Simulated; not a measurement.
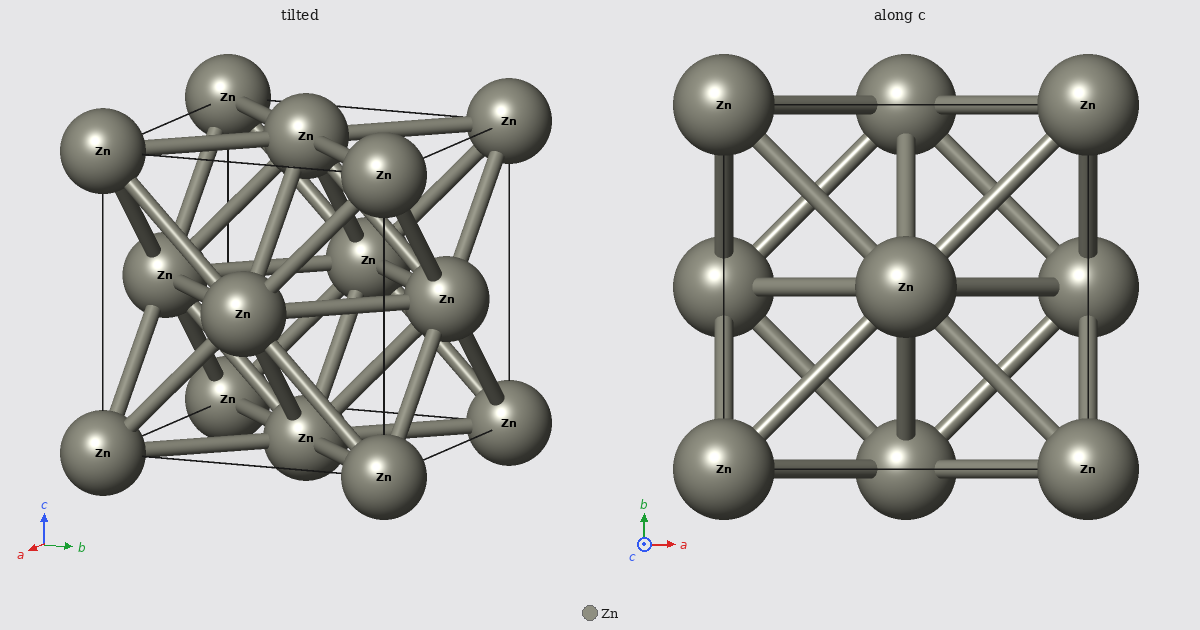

Crystal structure, ball-and-stick style, seen slightly off an axis and along the c axis. The frame is the conventional unit cell; atoms at its boundary are shown with their periodic copies.

Zn, space group Fm-3m (No. 225), a = 3.85 Å, b = 3.85 Å, c = 3.85 Å, α = 90.00°, β = 90.00°, γ = 90.00°.

Setup: unnamed code, DFT r2SCAN, scalar-relativistic, plane waves, PAW; E_cut = 600 eV, k-points about 0.16 Å⁻¹ apart, Gaussian smearing of 0.05 eV, no spin polarisation.

### What is the electronic character?

No gap: in this calculation bands cross the Fermi level.

### Under what pressure is the structure?

The computed pressure is 0.0 GPa, close to zero.

The structure comes from a structure type filled with this element by a generator (whether the element takes this form wasn't checked). The cell was then set to another volume. A calculation with the program used it as input.

Cost: the r2SCAN single point behind this needed 2.5 s on 2 threads (processor not recorded). The program was a development build.
